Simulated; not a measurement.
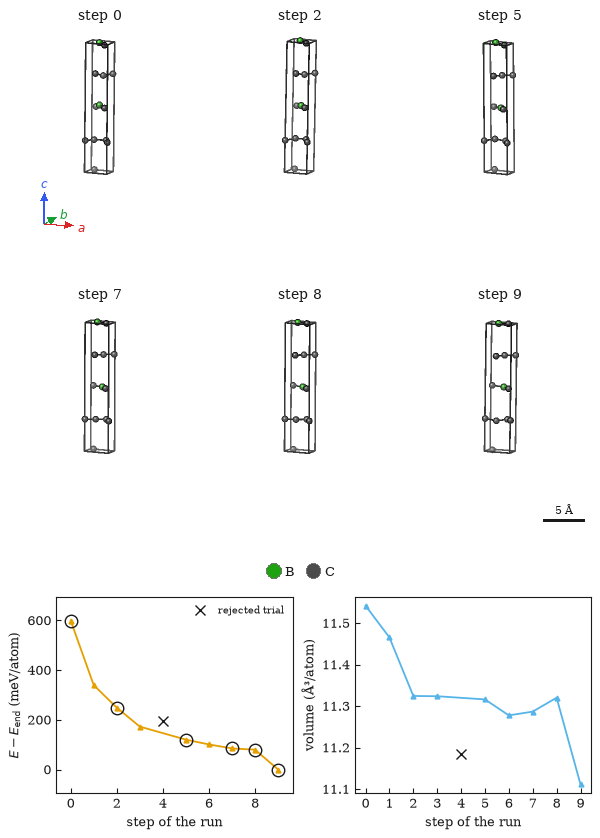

Frames of a relaxation of crystalline BC5 (a generated structure, set up in P1) (coarse preliminary run), marked on the history of the run. The picture is a ball-and-stick view of the cell of the calculation, seen slightly off an axis.

All numbers below come from an electronic-structure code, DFT PBE, scalar-relativistic, plane waves, PAW. Set-up: plane-wave cutoff 420 eV; k-point mesh 8 × 8 × 2; occupations gaussian; smearing width 0.2 eV; no spin polarisation; cell and atoms relaxed; force threshold 0.025 eV/Å; at most 60 steps.

What happens along the run?

Answer. The run was cut off at its time limit before the relaxation converged, so the last structure is only a point on the way. A C atom moves most relative to the cell: 0.53 Å in a general direction near [−1 −1 0]. Largest moves by element: C 0.53 Å, B 0.49 Å. The volume changes by −3.7 %, with a 2.950 → 3.363 Å (+14.0 %), b 2.924 → 2.498 Å (−14.6 %), c 16.134 → 15.936 Å (−1.2 %), α 88.1° → 89.8°, β 92.4° → 91.1°, γ 94.8° → 94.9°. Near-neighbour distances that change, for instance: C–C 2.367 → 1.512 Å, C–C 1.910 → 2.734 Å, B–C 2.057 → 2.675 Å, C–C 2.000 → 1.390 Å. New near contacts form: B–C (1.97 → 1.60 Å), C–C (2.00 → 1.39 Å), C–C (2.37 → 1.51 Å). Among the angles between lasting bonds that change: C–B–C 69.2° → 105.8°, C–B–C 173.0° → 148.6°, C–C–C 82.7° → 103.4°. The space group stays P1 (No. 1). Over 8 accepted moves (9 points after the start) the energy falls by 599 meV per atom. Largest force component: 22 eV/Å at the start, 4 eV/Å at the end. Pressure: 3.87 GPa at the start and −3.41 GPa at the end. The line search rejected the trial step at point 4 of the run, counted from 0. From step 0 to 2: a B atom moves most (0.19 Å), volume −1.9 %, energy −350 meV per atom. From step 2 to 5: a B atom moves most (0.23 Å), energy −129 meV per atom. From step 5 to 7: a C atom moves most (0.18 Å), volume −0.3 %, energy −35.3 meV per atom. From step 7 to 8: a C atom moves most (0.07 Å), volume +0.3 %, energy −5.2 meV per atom. From step 8 to 9: a C atom moves most (0.17 Å), volume −1.8 %, energy −79.6 meV per atom.

Time and hardware: the PBE cell relaxation behind this (12 atoms in its input) was stopped at its time limit after 6.1 min of wall time on one thread of Arm Neoverse V2, with a peak memory of 0.5 GiB. The command was `dft run input.yaml --threads 1 --pin off --max-ram 2560MiB --backend cpu --events-out ev --progress --plain --runs-dir out`. The host was shared, so the time is rough. The program was a development build.
